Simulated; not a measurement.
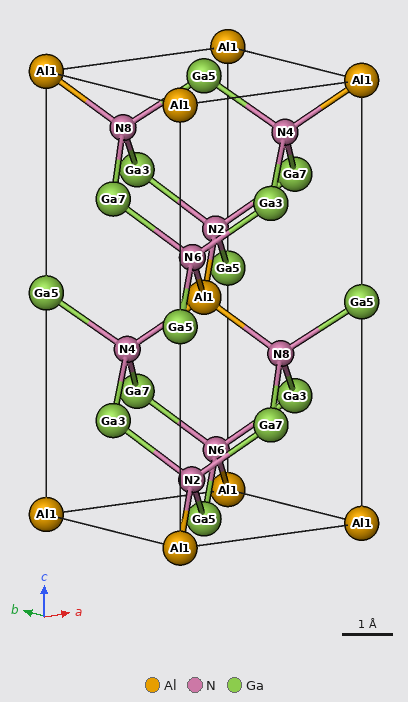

The starting structure (ball-and-stick view of the cell 2 times as large as that of the calculation, set on its symmetry axes, seen at an oblique angle; atoms are numbered from 1 in the order of the input). An atom can appear more than once, as a periodic image.

**Geometry relaxation, with input and output: AlGa3N4 (part 1 of 2)**

AlGa3N4 (I-42m, 8 atoms in the cell), computed with DFT, r2SCAN, plane waves, PAW, no spin polarisation.

The structure was built on a prototype by a generator; it need not be a known phase. The geometry comes from this level: PBE. Figures and captions count atoms from 1; the log counts them from 0 in places.

**Input file**
```yaml
crystal:
  lattice:
    - [-2.255914608, 2.255914608, 4.5100138695]
    - [2.255914608, -2.255914608, 4.5100138695]
    - [2.255914608, 2.255914608, -4.5100138695]
  atoms:
    - { symbol: Al, position: [0.0, 0.0, 0.0] }
    - { symbol: "N", position: [0.3655351693, 0.3655351693, 0.4867887447] }
    - { symbol: Ga, position: [0.75, 0.25, 0.5] }
    - { symbol: "N", position: [0.1212535753, 0.6344648307, 0.0] }
    - { symbol: Ga, position: [0.5, 0.5, 0.0] }
    - { symbol: "N", position: [0.8787464247, 0.8787464247, 0.5132112553] }
    - { symbol: Ga, position: [0.25, 0.75, 0.5] }
    - { symbol: "N", position: [0.6344648307, 0.1212535753, 0.0] }
kpoints:
  mp_grid: { grid: [8, 8, 8] }
hamiltonian:
  xc: r2scan
scf:
  occupations: { method: fermi_dirac, width: 0.02 }
relax:
  f_tol: 0.005
  cell: {}
```

Run on 4 threads of AMD EPYC (Zen 5), 32 GiB of memory available, shared host.

Run as:
```bash
dft run input.yaml --threads 4 --pin off --max-ram 6451MiB --backend cpu --events-out ev --progress --plain --runs-dir out
```

**Log**
```
Engine: dft, x86_64-unknown-linux-gnu
Pseudopotentials: kind: paw
Pseudopotential: Al, paw, valence charge 3, recommended cutoff 500 eV (meta_gga), Al.paw
Pseudopotential: N, paw, valence charge 5, recommended cutoff 500 eV (meta_gga), N.paw
Pseudopotential: Ga, paw, valence charge 13, recommended cutoff 500 eV (meta_gga), Ga.paw
Functional definition: r2SCAN
  parameter k0 = 0.174
  parameter k1 = 0.065
  parameter a1 = 4.9479
  exchange = r2scan_x(k0 = k0, k1 = k1, a1 = a1)
  correlation = r2scan_c
Crystal: 8 atoms, lattice volume = 91.809 Å³
Basis set: ecut = 500 eV, 2357 PW (Γ), exchange–correlation on 180×180×180 points (64 copies of the dense FFT grid, shifted against one another)
Bands: 39, of which v1, the nominal top of the filled ones, is band 31 counted from 1 (30 counted from 0)
Symmetry: 8 space group operations
Space group: I-42m (ITA 121), of the structure as read, at distance tolerance 4.5e-5 Å
k-points: 59 of 512 (time reversal used)
Non-local potential: Al, projectors of the file, l = 0: 2, l = 1: 2, l = 2: 1
Non-local potential: N, projectors of the file, l = 0: 2, l = 1: 2, l = 2: 1
Non-local potential: Ga, projectors of the file, l = 0: 2, l = 1: 2, l = 2: 3, l = 3: 1
PAW form: soft (Blöchl's): semilocal exchange-correlation on the pseudo side does not see the compensation charge
PAW frozen core: Al, regenerated for the run's functional (the file was generated under x = pbe(κ = 0.804, μ = 0.2195149727645171), c = pbe(β = 0.06672455060314922))
PAW frozen core: N, regenerated for the run's functional (the file was generated under x = pbe(κ = 0.804, μ = 0.2195149727645171), c = pbe(β = 0.06672455060314922))
PAW frozen core: Ga, regenerated for the run's functional (the file was generated under x = pbe(κ = 0.804, μ = 0.2195149727645171), c = pbe(β = 0.06672455060314922))
PAW one-centre angular grid: Al, 302 points (default); XC on 160 Gauss nodes
PAW one-centre angular grid: N, 302 points (default); XC on 160 Gauss nodes
PAW one-centre angular grid: Ga, 590 points (default); XC on 160 Gauss nodes
Initial density: superposition of atomic densities (neutral atoms: chi_scale 0, normalization atom), corrected by the library's trained network
Initial wavefunctions: pseudopotential atomic-orbital guess
Functional: x = r2scan, c = r2scan; τ floored in thin density (d = 2e-4 eV/Å³)
SCF iter   1: F=—  HF=-13457.354834 eV  |F-HF|=—  |Δ(HF+E_count)|=         —  Δρ=1.09e-2  dr2=5.03e-2  dr2_τ=3.99e-1  ethr=1.77e-3  ⟨swp⟩=6.7  Hψ=9196  notcnv=0  defer=1
preconditioner: auto → Resta (q_TF=auto, 2.556 Å⁻¹)  ε∞=4.2  [insulator: Δε(μ)=2.540 eV  Ē_g=17.052 eV  σ=0.020 eV  W_gap=1.00  n_scr=30 (ndim 8)  ℏωp=30.5 eV  f_vac=0.000  D(μ)=0.00/eV (n_scr^D=0)  ε∞_Penn≈4.2]
SCF iter   2: F=—  HF=-13457.508733 eV  |F-HF|=—  |Δ(HF+E_count)|=   1.54e-1  Δρ=5.41e-3  dr2=1.86e-2  dr2_τ=4.45e-4  ethr=8.12e-5  ⟨swp⟩=3.0  Hψ=5173  notcnv=0  defer=177
SCF iter   3: F=—  HF=-13457.507198 eV  |F-HF|=—  |Δ(HF+E_count)|=   1.54e-3  Δρ=3.32e-3  dr2=4.78e-3  dr2_τ=2.09e-4  ethr=3.00e-5  ⟨swp⟩=3.0  Hψ=4087  notcnv=0  defer=118
automatic band count: iteration 3 solves 38 bands in place of 39: the levels show a gap, and the empty bands left out lie too high to hold charge; the band table lists the bands solved (type scf.n_extra_bands for more)
SCF iter   4: F=—  HF=-13457.506984 eV  |F-HF|=—  |Δ(HF+E_count)|=   2.13e-4  Δρ=3.03e-4  dr2=6.66e-5  dr2_τ=3.07e-5  ethr=7.71e-6  ⟨swp⟩=2.8  Hψ=4032  notcnv=0  defer=118
SCF iter   5: F=—  HF=-13457.507000 eV  |F-HF|=—  |Δ(HF+E_count)|=   1.61e-5  Δρ=1.46e-4  dr2=1.09e-5  dr2_τ=1.30e-6  ethr=1.07e-7  ⟨swp⟩=2.0  Hψ=3944  notcnv=0  defer=118
SCF iter   6: F=—  HF=-13457.507007 eV  |F-HF|=—  |Δ(HF+E_count)|=   6.71e-6  Δρ=4.15e-5  dr2=1.96e-6  dr2_τ=8.84e-8  ethr=1.76e-8  ⟨swp⟩=2.0  Hψ=2832  notcnv=0  defer=118
SCF iter   7: F=-13457.507007 eV  HF=-13457.507007 eV  |F-HF|=7.24e-8  |Δ(HF+E_count)|=   2.53e-7  Δρ=9.69e-6  dr2=7.63e-8  dr2_τ=6.69e-9  ethr=1.61e-10  ⟨swp⟩=3.0  Hψ=9725  notcnv=0
SCF 1 converged in 7 iterations: F = -13457.507007 eV  dr2 = 7.63e-8
  greatest PAW one-centre occupation: 0.995 electrons in one spin orbital (limit 2), on the Ga atom at site 4 (counted from 0), in its partial waves of l = 2
relax step   1: F+E_penalty+E_count = -13457.50700669 eV  Δ(F+E_penalty+E_count) = +0.000e0 eV  max|allowed force component| = 4.688e-2 eV/Å  Δτ_max = 0.0000 Å  P = -5.768 GPa  Ω = 91.809 Å³  (7 SCF iters, dr2 threshold 1.00e-7 eV, accepted)
Crystal: 8 atoms, lattice volume = 90.080 Å³
Basis set: ecut = 500 eV, 2245 PW (Γ), exchange–correlation on 180×180×180 points (64 copies of the dense FFT grid, shifted against one another)
Initial density: handed on by an earlier stage of this run
Initial wavefunctions: those handed on with the density
iter 1 solved again at ethr=1.52e-5 eV; its pass at ethr=3.10e-3 eV (dr2=9.40e-3 eV) is discarded
SCF iter   1: F=—  HF=-13457.543941 eV  |F-HF|=—  |Δ(HF+E_count)|=         —  Δρ=3.09e-3  dr2=9.68e-3  dr2_τ=9.10e-3  ethr=1.52e-5  ⟨swp⟩=1.1  Hψ=10388  notcnv=0
automatic band count: iteration 1 solves 36 bands in place of 39: the levels show a gap, and the empty bands left out lie too high to hold charge; the band table lists the bands solved (type scf.n_extra_bands for more)
preconditioner: auto → Resta (q_TF=auto, 2.564 Å⁻¹)  ε∞=4.7  [insulator: Δε(μ)=2.731 eV  Ē_g=16.037 eV  σ=0.020 eV  W_gap=1.00  n_scr=30 (ndim 8)  ℏωp=30.8 eV  f_vac=0.000  D(μ)=0.00/eV (n_scr^D=0)  ε∞_Penn≈4.7]
SCF iter   2: F=—  HF=-13457.552372 eV  |F-HF|=—  |Δ(HF+E_count)|=   8.43e-3  Δρ=1.20e-3  dr2=1.74e-3  dr2_τ=1.05e-4  ethr=1.52e-5  ⟨swp⟩=2.1  Hψ=4257  notcnv=0
SCF iter   3: F=—  HF=-13457.552227 eV  |F-HF|=—  |Δ(HF+E_count)|=   1.45e-4  Δρ=4.97e-4  dr2=1.43e-4  dr2_τ=1.04e-5  ethr=2.80e-6  ⟨swp⟩=2.0  Hψ=3111  notcnv=0
SCF iter   4: F=—  HF=-13457.552234 eV  |F-HF|=—  |Δ(HF+E_count)|=   7.17e-6  Δρ=2.17e-4  dr2=4.93e-5  dr2_τ=3.45e-6  ethr=2.31e-7  ⟨swp⟩=2.0  Hψ=3908  notcnv=0
SCF iter   5: F=—  HF=-13457.552217 eV  |F-HF|=—  |Δ(HF+E_count)|=   1.68e-5  Δρ=6.64e-5  dr2=5.22e-6  dr2_τ=2.23e-7  ethr=7.95e-8  ⟨swp⟩=2.0  Hψ=3882  notcnv=0
SCF iter   6: F=-13457.552216 eV  HF=-13457.552216 eV  |F-HF|=1.72e-7  |Δ(HF+E_count)|=   5.81e-7  Δρ=2.70e-5  dr2=5.33e-7  dr2_τ=3.29e-8  ethr=1.29e-9  ⟨swp⟩=4.2  Hψ=7850  notcnv=0
SCF 2 converged in 6 iterations: F = -13457.552216 eV  dr2 = 5.33e-7
relax step   2: F+E_penalty+E_count = -13457.55221632 eV  Δ(F+E_penalty+E_count) = -4.521e-2 eV  max|allowed force component| = 7.547e-3 eV/Å  Δτ_max = 0.0029 Å  P = -2.290 GPa  Ω = 90.080 Å³  energy of the carried Pulay correction = +8.870e-4 eV  (6 SCF iters, dr2 threshold 8.00e-7 eV, accepted)
Crystal: 8 atoms, lattice volume = 88.982 Å³
iter 1 solved again at ethr=6.65e-6 eV; its pass at ethr=3.10e-3 eV (dr2=4.13e-3 eV) is discarded
SCF iter   1: F=—  HF=-13457.556991 eV  |F-HF|=—  |Δ(HF+E_count)|=         —  Δρ=2.01e-3  dr2=4.07e-3  dr2_τ=3.59e-3  ethr=6.65e-6  ⟨swp⟩=2.5  Hψ=10250  notcnv=0
automatic band count: iteration 1 solves 36 bands in place of 39: the levels show a gap, and the empty bands left out lie too high to hold charge; the band table lists the bands solved (type scf.n_extra_bands for more)
preconditioner: auto → Resta (q_TF=auto, 2.569 Å⁻¹)  ε∞=4.7  [insulator: Δε(μ)=2.816 eV  Ē_g=16.115 eV  σ=0.020 eV  W_gap=1.00  n_scr=30 (ndim 8)  ℏωp=31.0 eV  f_vac=0.000  D(μ)=0.00/eV (n_scr^D=0)  ε∞_Penn≈4.7]
SCF iter   2: F=—  HF=-13457.560444 eV  |F-HF|=—  |Δ(HF+E_count)|=   3.45e-3  Δρ=7.91e-4  dr2=7.52e-4  dr2_τ=4.30e-5  ethr=6.56e-6  ⟨swp⟩=2.0  Hψ=4249  notcnv=0
SCF iter   3: F=—  HF=-13457.560364 eV  |F-HF|=—  |Δ(HF+E_count)|=   8.01e-5  Δρ=3.23e-4  dr2=5.96e-5  dr2_τ=4.29e-6  ethr=1.21e-6  ⟨swp⟩=2.0  Hψ=2832  notcnv=0
SCF iter   4: F=—  HF=-13457.560371 eV  |F-HF|=—  |Δ(HF+E_count)|=   7.27e-6  Δρ=1.43e-4  dr2=2.12e-5  dr2_τ=1.49e-6  ethr=9.61e-8  ⟨swp⟩=2.0  Hψ=3911  notcnv=0
SCF iter   5: F=—  HF=-13457.560363 eV  |F-HF|=—  |Δ(HF+E_count)|=   7.56e-6  Δρ=4.46e-5  dr2=2.33e-6  dr2_τ=9.60e-8  ethr=3.42e-8  ⟨swp⟩=2.0  Hψ=3876  notcnv=0
SCF iter   6: F=-13457.560363 eV  HF=-13457.560363 eV  |F-HF|=9.31e-8  |Δ(HF+E_count)|=   2.64e-7  Δρ=1.81e-5  dr2=2.44e-7  dr2_τ=1.59e-8  ethr=1.29e-9  ⟨swp⟩=4.0  Hψ=7704  notcnv=0
SCF 3 converged in 6 iterations: F = -13457.560363 eV  dr2 = 2.44e-7
relax step   3: F+E_penalty+E_count = -13457.56036291 eV  Δ(F+E_penalty+E_count) = -8.147e-3 eV  max|allowed force component| = 5.548e-3 eV/Å  Δτ_max = 0.0009 Å  P = +0.111 GPa  Ω = 88.982 Å³  energy of the carried Pulay correction = +1.460e-3 eV  (6 SCF iters, dr2 threshold 8.00e-7 eV, accepted)
Crystal: 8 atoms, lattice volume = 89.032 Å³
iter 1 solved again at ethr=2.20e-8 eV; its pass at ethr=3.10e-3 eV (dr2=1.36e-5 eV) is discarded
SCF iter   1: F=—  HF=-13457.560352 eV  |F-HF|=—  |Δ(HF+E_count)|=         —  Δρ=1.16e-4  dr2=1.36e-5  dr2_τ=1.80e-5  ethr=2.20e-8  ⟨swp⟩=2.5  Hψ=9926  notcnv=0
automatic band count: iteration 1 solves 36 bands in place of 39: the levels show a gap, and the empty bands left out lie too high to hold charge; the band table lists the bands solved (type scf.n_extra_bands for more)
preconditioner: auto → Resta (q_TF=auto, 2.569 Å⁻¹)  ε∞=4.7  [insulator: Δε(μ)=2.803 eV  Ē_g=16.103 eV  σ=0.020 eV  W_gap=1.00  n_scr=30 (ndim 8)  ℏωp=31.0 eV  f_vac=0.000  D(μ)=0.00/eV (n_scr^D=0)  ε∞_Penn≈4.7]
SCF iter   2: F=—  HF=-13457.560360 eV  |F-HF|=—  |Δ(HF+E_count)|=   7.79e-6  Δρ=4.37e-5  dr2=2.14e-6  dr2_τ=1.61e-7  ethr=2.19e-8  ⟨swp⟩=2.0  Hψ=3894  notcnv=0
SCF iter   3: F=—  HF=-13457.560360 eV  |F-HF|=—  |Δ(HF+E_count)|=   2.22e-7  Δρ=1.64e-5  dr2=1.55e-7  dr2_τ=1.00e-8  ethr=3.45e-9  ⟨swp⟩=2.0  Hψ=2832  notcnv=0
SCF iter   4: F=—  HF=-13457.560360 eV  |F-HF|=—  |Δ(HF+E_count)|=   1.58e-8  Δρ=6.65e-6  dr2=4.49e-8  dr2_τ=3.60e-9  ethr=5.06e-11  ⟨swp⟩=4.5  Hψ=7988  notcnv=0
SCF iter   5: F=-13457.560360 eV  HF=-13457.560360 eV  |F-HF|=1.59e-9  |Δ(HF+E_count)|=   2.04e-8  Δρ=1.84e-6  dr2=3.70e-9  dr2_τ=1.79e-10  ethr=5.06e-11  ⟨swp⟩=4.1  Hψ=7818  notcnv=0
SCF 4 converged in 5 iterations: F = -13457.560360 eV  dr2 = 3.70e-9
relax step   4: F+E_penalty+E_count = -13457.56036004 eV  Δ(F+E_penalty+E_count) = +2.877e-6 eV  max|allowed force component| = 9.781e-4 eV/Å  Δτ_max = 0.0003 Å  P = -0.004 GPa  Ω = 89.032 Å³  energy of the carried Pulay correction = +1.433e-3 eV  (5 SCF iters, dr2 threshold 3.13e-8 eV, accepted)
Basis set: ecut = 500 eV, 2245 PW (Γ), exchange–correlation on 160×160×160 points (64 copies of the dense FFT grid, shifted against one another)
Initial wavefunctions: pseudopotential atomic-orbital guess (no wavefunctions were taken with the density)
iter 1 solved again at ethr=2.57e-8 eV; its pass at ethr=3.10e-3 eV (dr2=1.59e-5 eV) is discarded
SCF iter   1: F=—  HF=-13457.558983 eV  |F-HF|=—  |Δ(HF+E_count)|=         —  Δρ=6.49e-5  dr2=8.43e-7  dr2_τ=9.18e-7  ethr=2.57e-8  ⟨swp⟩=3.0  Hψ=16049  notcnv=0
preconditioner: auto → Resta (q_TF=auto, 2.569 Å⁻¹)  ε∞=4.3  [insulator: Δε(μ)=2.804 eV  Ē_g=17.163 eV  σ=0.020 eV  W_gap=1.00  n_scr=30 (ndim 8)  ℏωp=31.0 eV  f_vac=0.000  D(μ)=0.00/eV (n_scr^D=0)  ε∞_Penn≈4.3]
SCF iter   2: F=—  HF=-13457.558983 eV  |F-HF|=—  |Δ(HF+E_count)|=   4.60e-7  Δρ=4.24e-5  dr2=5.45e-7  dr2_τ=6.52e-8  ethr=1.36e-9  ⟨swp⟩=2.3  Hψ=3984  notcnv=0
SCF iter   3: F=—  HF=-13457.558983 eV  |F-HF|=—  |Δ(HF+E_count)|=   1.90e-7  Δρ=8.30e-6  dr2=2.57e-8  dr2_τ=9.60e-9  ethr=8.79e-10  ⟨swp⟩=2.1  Hψ=3898  notcnv=0
SCF iter   4: F=—  HF=-13457.558983 eV  |F-HF|=—  |Δ(HF+E_count)|=   4.05e-8  Δρ=1.82e-6  dr2=1.72e-9  dr2_τ=2.64e-10  ethr=4.14e-11  ⟨swp⟩=2.0  Hψ=4125  notcnv=0
SCF iter   5: F=—  HF=-13457.558983 eV  |F-HF|=—  |Δ(HF+E_count)|=   2.31e-9  Δρ=5.54e-7  dr2=9.64e-11  dr2_τ=4.42e-12  ethr=2.77e-12  ⟨swp⟩=2.0  Hψ=4130  notcnv=0
SCF iter   6: F=-13457.558983 eV  HF=-13457.558983 eV  |F-HF|=1.82e-11  |Δ(HF+E_count)|=  3.09e-10  Δρ=1.91e-7  dr2=2.35e-11  dr2_τ=5.42e-12  ethr=1.00e-12  ⟨swp⟩=4.0  Hψ=7986  notcnv=0
SCF 5 converged in 6 iterations: F = -13457.558983 eV  dr2 = 2.35e-11
relax step   5: F+E_penalty+E_count = -13457.55898338 eV  Δ(F+E_penalty+E_count) = +1.377e-3 eV  max|allowed force component| = 9.778e-4 eV/Å  Δτ_max = 0.0000 Å  P = -0.008 GPa  Ω = 89.032 Å³  stress off target by 9.08e-3 GPa  SCF on the basis re-selected at this cell (its energy is not comparable with the rows above)  (6 SCF iters)
```

Cost: the r2SCAN relaxation behind this (8 atoms in its input) needed 15 s of wall time on 4 threads of AMD EPYC 9R45 (Zen 5). The machine was shared, and the program was a development build.
